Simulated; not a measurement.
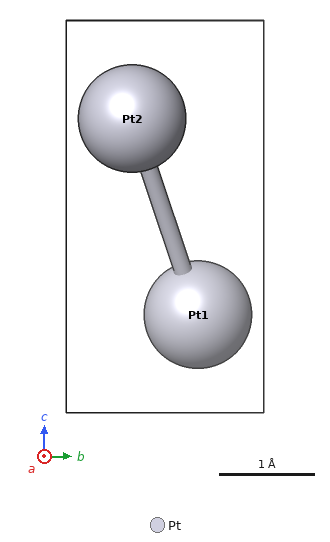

**Figure 1.** The structure as given in the input (ball-and-stick view of the cell of the calculation, along the a axis; atoms are numbered from 1 in the order of the input). An atom can appear more than once, as a periodic image. Near neighbours in the periodic cell (some may lie outside the picture): Pt has 12 Pt at 2.40 to 2.49 Å.

## Pt: a changed input and its effect

System: Pt (P6₃/mmc, 2 atoms in the cell).
Method of run 1: DFT, PBEsol, PAW with the program's default frozen-core files, scalar-relativistic, no spin polarisation.

Its volume is 0.68 times that of the source entry. Text and figures count atoms from 1; the logs count them from 0 in places.

### The input, run 1
```yaml
crystal:
  lattice:
    - [2.3995318155, 0.0, 0.0]
    - [-1.1997659078, 2.0780555094, 0.0]
    - [0.0, 0.0, 4.1283060728]
  atoms:
    - { symbol: Pt, position: [0.3333333333, 0.6666666667, 0.25] }
    - { symbol: Pt, position: [0.6666666667, 0.3333333333, 0.75] }
kpoints:
  mp_grid: { grid: [17, 17, 10] }
scf:
  occupations: { method: fermi_dirac, width: 0.05 }
hamiltonian:
  xc: pbesol
  pseudopotentials: { kind: paw }
output:
  forces: true
  stress: true
relax:
  f_tol: 0.005
  max_steps: 30
  cell: { stress_tol: 0.23, fix: [volume] }
```

Command:
```bash
dft run input.yaml --threads 1 --pin off --max-ram 2048MiB --backend cpu --events-out ev --progress --plain --runs-dir out
```

Hardware: 1 thread of Arm Neoverse V1, 112 GiB of memory available, shared host.

### Output, shortened to warnings, some set-up lines, iterations and results (run 1)
```
Basis set: ecut = 420 eV, 379 PW (Γ), exchange–correlation on 36×36×60 points (8 copies of the dense FFT grid, shifted against one another)
Symmetry: 24 space group operations
k-points: 198 of 2890
Initial density: superposition of atomic densities (neutral atoms: chi_scale 0, normalization atom), corrected by the library's trained network
[...]
SCF iter   1: F=—  HF=-24761.471442 eV  |F-HF|=—  |Δ(HF+E_count)|=         —  Δρ=1.27e-2  dr2=1.72e-2  ethr=1.77e-3  ⟨swp⟩=5.9  Hψ=19595  notcnv=0
SCF iter   2: F=—  HF=-24761.463012 eV  |F-HF|=—  |Δ(HF+E_count)|=   8.43e-3  Δρ=6.46e-3  dr2=4.89e-3  ethr=4.77e-5  ⟨swp⟩=1.6  Hψ=6419  notcnv=0
SCF iter   3: F=—  HF=-24761.460404 eV  |F-HF|=—  |Δ(HF+E_count)|=   2.61e-3  Δρ=5.56e-4  dr2=1.72e-5  ethr=1.36e-5  ⟨swp⟩=2.2  Hψ=6878  notcnv=0
SCF iter   4: F=—  HF=-24761.460424 eV  |F-HF|=—  |Δ(HF+E_count)|=   2.00e-5  Δρ=1.30e-4  dr2=2.25e-6  ethr=4.77e-8  ⟨swp⟩=2.2  Hψ=7625  notcnv=0
SCF iter   5: F=-24761.460423 eV  HF=-24761.460423 eV  |F-HF|=2.43e-9  |Δ(HF+E_count)|=   8.64e-7  Δρ=2.60e-5  dr2=3.04e-8  ethr=6.26e-9  ⟨swp⟩=2.0  Hψ=7121  notcnv=0
[... 32 lines ...]
SCF iter   6: F=-24761.491286 eV  HF=-24761.491286 eV  |F-HF|=3.64e-12  |Δ(HF+E_count)|=  3.64e-12  Δρ=1.09e-8  dr2=6.21e-15  ethr=1.00e-12  ⟨swp⟩=1.0  Hψ=4356  notcnv=0
SCF iter   7: F=-24761.491286 eV  HF=-24761.491286 eV  |F-HF|=7.28e-12  |Δ(HF+E_count)|=  3.64e-12  Δρ=4.32e-9  dr2=3.16e-15  ethr=1.00e-12  ⟨swp⟩=1.0  Hψ=4356  notcnv=0
SCF iter   8: F=-24761.491286 eV  HF=-24761.491286 eV  |F-HF|=3.64e-12  |Δ(HF+E_count)|=  3.64e-12  Δρ=1.21e-9  dr2=2.00e-16  ethr=1.00e-12  ⟨swp⟩=1.0  Hψ=9512  notcnv=0
SCF 5 converged in 8 iterations: F = -24761.491286 eV  dr2 = 2.00e-16
relax step   5: F+E_penalty+E_count = -24761.49128579 eV  Δ(F+E_penalty+E_count) = -1.887e-5 eV  max|allowed force component| = 1.480e-16 eV/Å  Δτ_max = 0.0000 Å  P = …
basis re-selected at this cell: Δ(F+E_penalty+E_count) = -1.887e-5 eV, ΔP = +0.000 GPa vs the last step (what re-selecting the basis moved, of the pressure what is left beyond the Pulay correction that the steps carried, after the strain that the cell walked since its last selection, with what the …
SCF converged after 8 iterations
Free energy (F): -24761.491286 eV
Harris-Foulkes:  -24761.491286 eV  (|F-HF|=3.64e-12)
Internal energy: -24761.472581 eV  (E = F + TS)
E sigma→0 (E₀):  -24761.481933 eV
Entropy (-TS):   -0.018705 eV (-9.353 meV/atom)
Fermi energy:    37.649058 eV
--- Per-component energies (eV) ---
  E_band       = 171.176877
  E_kinetic    = 1327.225213
  E_local      = -1912.025508  (includes V_loc(G=0)·N_el)
  E_nonlocal   = 412.527322
  E_hartree    = 780.982924
  E_xc         = -537.035646
  E_vxc        = -626.392766  (∫ρ·V_xc dr)
  E_paw        = -18639.783349  (= ΣΔE_a)
  E_vpaw       = -592.123562  (= ΣTr[D̂ρ^β])
  E_aug_tail   = 0.000329  (compensation charges beyond the density's cutoff)
  E_ewald      = -6193.937828
  E_core_change = 0.573962  (= ΣΔE_core)
  E_smearing   = -0.018705  (= −TS)
  E_closure    = 0.000000  (closes the sum)
  Σ components = -24761.491286   (vs F -24761.491286, Δ=0.00e0)
--- Forces (eV/Å), atoms counted from 1 ---
  atom   1  Pt     0.00000000     0.00000000     0.00000000
  atom   2  Pt    -0.00000000    -0.00000000     0.00000000
  max |Σ_I F_I| component: 3.70e-17 eV/Å
--- Stress (GPa, compression-positive) ---
      294.115605       0.000000       0.000000
        0.000000     294.115605       0.000000
        0.000000       0.000000     294.103348
  P = ⅓ Tr σ = 294.1115 GPa (2941.115 kbar)
--- Relaxed structure (4 steps of the walk, 4 accepted, 1 SCFs on fresh bases) ---
  F+E_penalty+E_count = -24761.49128579 eV   max|allowed force component| = 1.480e-16 eV/Å   (the final SCF, on the basis selected at the relaxed cell)
  cell:  # Å, volume = 20.5852 Å³
    - [2.4189432389756567, 2.9101012957773552e-11, 0.0]
    - [-1.2094716195130306, 2.0948662952509807, 0.0]
    - [0.0, 0.0, 4.062314643867057]
  atoms:
    - { symbol: Pt, position: [0.33333333333333337, 0.6666666666666665, 0.24999999999999997] }
    - { symbol: Pt, position: [0.6666666666666667, 0.33333333333333326, 0.75] }
```

The input of run 2 differs as follows (lines with − go, lines with + come):
```diff
+  n_extra_bands: 32
+  hubbard: { sites: [{ species: Pt, l: d, u_eff: 6.0 }], double_counting: amf }
+  write_density: true
+  write_potential: true
+  elf: true
+  volumetric_format: npy
```

How does run 2 compare with run 1?

The total energies belong to different models, so their difference says nothing on which is more stable or more accurate. The pressure goes from 294.11 to 295.28 GPa. The SCF takes 18 iterations over all geometry steps against 32. On the same kind of shared host run 2 took about 2.4 times as long. The two runs start from different initial densities, which also moves the count.

### Output, shortened to warnings, some set-up lines, iterations and results (run 2)
```
Basis set: ecut = 420 eV, 379 PW (Γ), exchange–correlation on 36×36×60 points (8 copies of the dense FFT grid, shifted against one another)
Symmetry: 24 space group operations
k-points: 198 of 2890
Initial density: superposition of atomic densities (chi_scale 0.1, normalization cell)
[...]
SCF iter   1: F=—  HF=-24761.823916 eV  |F-HF|=—  |Δ(HF+E_count)|=         —  Δρ=8.98e-2  dr2=9.88e-1  ethr=2.73e-3  ⟨swp⟩=3.0  Hψ=57300  notcnv=0
SCF iter   2: F=—  HF=-24761.598167 eV  |F-HF|=—  |Δ(HF+E_count)|=   2.26e-1  Δρ=4.99e-2  dr2=2.67e-1  ethr=2.73e-3  ⟨swp⟩=2.0  Hψ=16185  notcnv=0  defer=24
SCF iter   3: F=—  HF=-24761.552071 eV  |F-HF|=—  |Δ(HF+E_count)|=   4.61e-2  Δρ=3.62e-3  dr2=1.18e-3  ethr=7.41e-4  ⟨swp⟩=2.0  Hψ=13770  notcnv=0  defer=3509
SCF iter   4: F=—  HF=-24761.552959 eV  |F-HF|=—  |Δ(HF+E_count)|=   8.88e-4  Δρ=6.59e-4  dr2=5.99e-5  ethr=3.27e-6  ⟨swp⟩=2.1  Hψ=9639  notcnv=0  defer=3529
SCF iter   5: F=—  HF=-24761.552969 eV  |F-HF|=—  |Δ(HF+E_count)|=   9.85e-6  Δρ=7.54e-5  dr2=5.47e-7  ethr=1.66e-7  ⟨swp⟩=2.2  Hψ=8243  notcnv=0  defer=3529
[... 16 lines ...]
SCF iter   2: F=—  HF=-24761.562700 eV  |F-HF|=—  |Δ(HF+E_count)|=   2.14e-6  Δρ=1.27e-5  dr2=3.09e-9  ethr=7.80e-11  ⟨swp⟩=2.3  Hψ=12940  notcnv=0
SCF iter   3: F=—  HF=-24761.562700 eV  |F-HF|=—  |Δ(HF+E_count)|=   1.13e-8  Δρ=3.96e-6  dr2=5.39e-10  ethr=1.18e-12  ⟨swp⟩=7.2  Hψ=36237  notcnv=0
SCF iter   4: F=-24761.562700 eV  HF=-24761.562700 eV  |F-HF|=7.28e-11  |Δ(HF+E_count)|=   1.89e-9  Δρ=8.97e-7  dr2=1.09e-10  ethr=1.18e-12  ⟨swp⟩=5.0  Hψ=24815  notcnv=0
SCF 4 converged in 4 iterations: F = -24761.562700 eV  dr2 = 1.09e-10
relax step   4: F+E_penalty+E_count = -24761.56269989 eV  Δ(F+E_penalty+E_count) = -2.327e-5 eV  max|allowed force component| = 1.388e-16 eV/Å  Δτ_max = 0.0000 Å  P = …
basis re-selected at this cell: Δ(F+E_penalty+E_count) = -2.327e-5 eV, ΔP = +0.002 GPa vs the last step (what re-selecting the basis moved, of the pressure what is left beyond the Pulay correction that the steps carried, after the strain that the cell walked since its last selection, with what the …
SCF converged after 4 iterations
Free energy (F): -24761.562700 eV
Harris-Foulkes:  -24761.562700 eV  (|F-HF|=7.28e-11)
Internal energy: -24761.549009 eV  (E = F + TS)
E sigma→0 (E₀):  -24761.555854 eV
Entropy (-TS):   -0.013691 eV (-6.845 meV/atom)
Fermi energy:    37.657039 eV
--- Per-component energies (eV) ---
  E_band       = 170.667080
  E_kinetic    = 1327.313274
  E_local      = -1912.939050  (includes V_loc(G=0)·N_el)
  E_nonlocal   = 412.457270
  E_hartree    = 781.338037
  E_xc         = -537.084136
  E_vxc        = -626.454705  (∫ρ·V_xc dr)
  E_hubbard    = -0.109890  (on-site DFT+U / exact-exchange correction)
  E_vhub       = -0.219780  (the Hubbard potential's part of the band-sum identity)
  E_paw        = -18639.793339  (= ΣΔE_a)
  E_vpaw       = -592.166891  (= ΣTr[D̂ρ^β])
  E_aug_tail   = 0.000326  (compensation charges beyond the density's cutoff)
  E_ewald      = -6193.305465
  E_core_change = 0.573962  (= ΣΔE_core)
  E_smearing   = -0.013691  (= −TS)
  E_closure    = 0.000000  (closes the sum)
  Σ components = -24761.562700   (vs F -24761.562700, Δ=0.00e0)
DFT+U double counting: amf (around mean field; hamiltonian.hubbard.double_counting)
--- Forces (eV/Å), atoms counted from 1 ---
  atom   1  Pt    -0.00000000     0.00000000     0.00000000
  atom   2  Pt     0.00000000    -0.00000000     0.00000000
  max |Σ_I F_I| component: 1.85e-17 eV/Å
--- Stress (GPa, compression-positive) ---
      295.189277       0.000000       0.000000
        0.000000     295.189277       0.000000
        0.000000       0.000000     295.453957
  P = ⅓ Tr σ = 295.2775 GPa (2952.775 kbar)
Occupation matrices written to [file]
--- Relaxed structure (3 steps of the walk, 3 accepted, 1 SCFs on fresh bases) ---
  F+E_penalty+E_count = -24761.56269989 eV   max|allowed force component| = 1.388e-16 eV/Å   (the final SCF, on the basis selected at the relaxed cell)
  cell:  # Å, volume = 20.5852 Å³
    - [2.4102784442606935, 2.899677151742421e-11, 0.0]
    - [-1.2051392221554587, 2.087362362909297, 0.0]
[...]
```

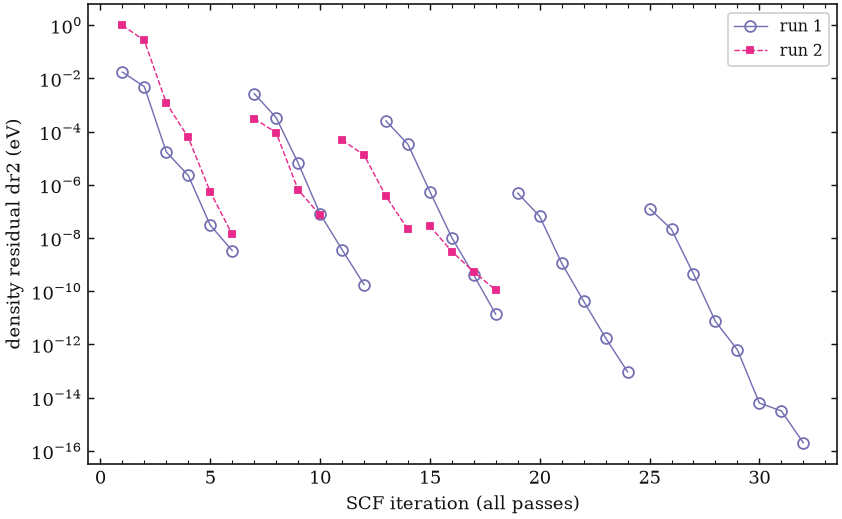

**Figure 2.** Convergence of the two runs: density residual dr2 against the SCF iteration. A break in a curve parts two SCF passes. Run 1 takes 32 iterations in all, and run 2 takes 18.

### The two runs side by side

```csv
quantity,run 1,run 2
outcome,converged,converged
free energy per atom (eV),−12380.7456,−12380.7813
"energy per atom, smearing taken to zero (eV)",−12380.7410,−12380.7779
pressure (GPa),294.11,295.28
largest force (eV/Å),0.000,0.000
SCF iterations,32,18
irreducible k-points,198,198
wall time (shared host),23 s,54 s
```

For both runs: Spin–orbit coupling is left out, which matters for Pt. For run 1: The cell is under a pressure of 294 GPa at this level, so it is not at its volume of zero pressure. For run 2: The cell is under a pressure of 295 GPa at this level, so it is not at its volume of zero pressure.
